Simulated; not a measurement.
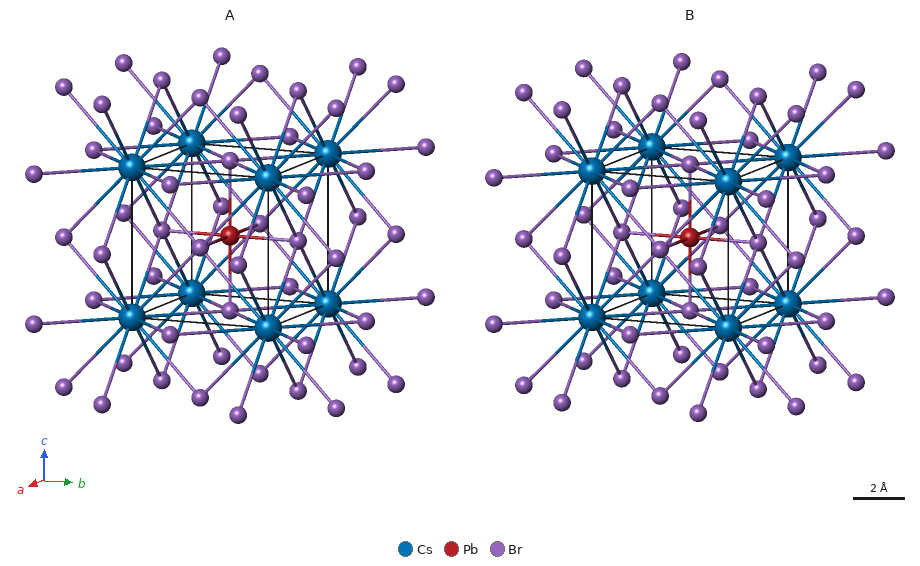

Two geometries of a crystal of CsPbBr3 (built on the cubic perovskite type) at its r2SCAN-relaxed geometry: one is the relaxed structure, the other was perturbed away from it. The picture is a ball-and-stick view of the cell of the calculation, seen slightly off an axis.

Computed with DFT, r2SCAN, plane waves, PAW. (plane-wave cutoff 500 eV; k-point mesh 4 × 4 × 4; occupations fixed; no spin polarisation)

Which one is perturbed?

Structure A is the perturbed one. The cell is strained by +2.5 % along c and none across it (volume +2.5 %). The atoms were relaxed with r2SCAN under that strain, and this is a single point on that geometry. Near-neighbour distances before and after: Br–Pb 2.971 → 2.971 to 3.046 Å, Br–Cs 4.202 → 4.202 to 4.255 Å. The space group (tolerance 0.01 Å) goes from Pm-3m (No. 221) to P4/mmm (No. 123). It costs 3.6 meV per atom. The pressure goes from 0.0 to −0.4 GPa. The principal stresses (compression positive) are −1.1 GPa along c and −0.1 GPa across it. All forces vanish by symmetry. The band gap goes from 2.04 to 2.03 eV.

Timing: of two timed runs behind this (r2SCAN single point; inputs of 5 atoms), the shorter needed 5.4 s of wall time and the longer 8 s, on 4 threads of Intel Xeon Platinum 8259CL (Skylake/Cascade Lake). The hosts were shared, so the times are rough. The program was a development build.
